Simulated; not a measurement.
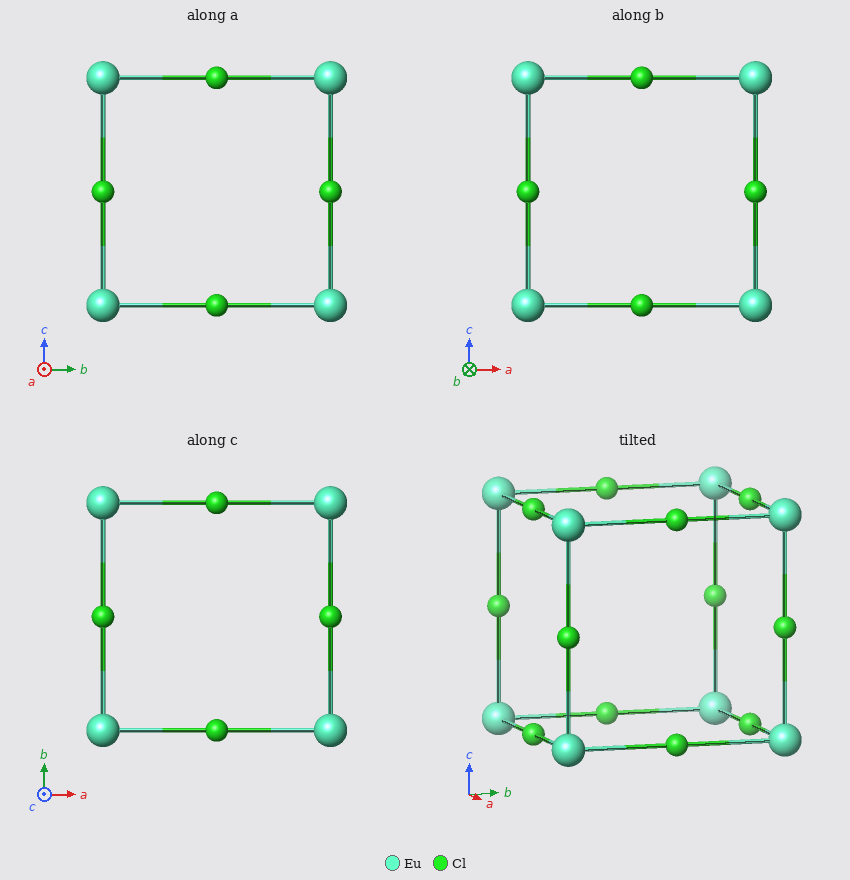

View along the a axis, along the b axis, along the c axis and slightly off an axis, drawn as a ball-and-stick model. Atoms at the boundary of the conventional unit cell (the box) are drawn once for each face, edge or corner they touch.

Lattice parameters: a = 5.514 Å, b = 5.514 Å, c = 5.514 Å, α = 90.00°, β = 90.00°, γ = 90.00°. Put a along x and b in the xy plane.

Give the structure in the form of a POSCAR file.

Answer.
```
Eu Cl
1.0
     5.514    0.000    0.000
     0.000    5.514    0.000
     0.000    0.000    5.514
Eu Cl
1 3
Direct
  0.0000 0.0000 0.0000
  0.5000 0.0000 0.0000
  0.0000 0.0000 0.5000
  0.0000 0.5000 0.0000
```

The structure comes from a structure type filled with these elements by a generator (whether the compound takes this form wasn't checked). Earlier steps of the study, as a rule a relaxation of our own, may have changed the cell and positions, so they can lie some per cent off the listed ones. The program was used for an electronic-structure calculation on it.

The PBE single point behind this (4 atoms in its input) took 9.7 s of wall time on 2 threads of Arm Neoverse V2, with a peak memory of 0.5 GiB. Launch command: `dft run input.yaml --threads 2 --pin off --max-ram 2662MiB --backend cpu --events-out ev --progress --plain --runs-dir out`. The host was shared, and the program was a development build.
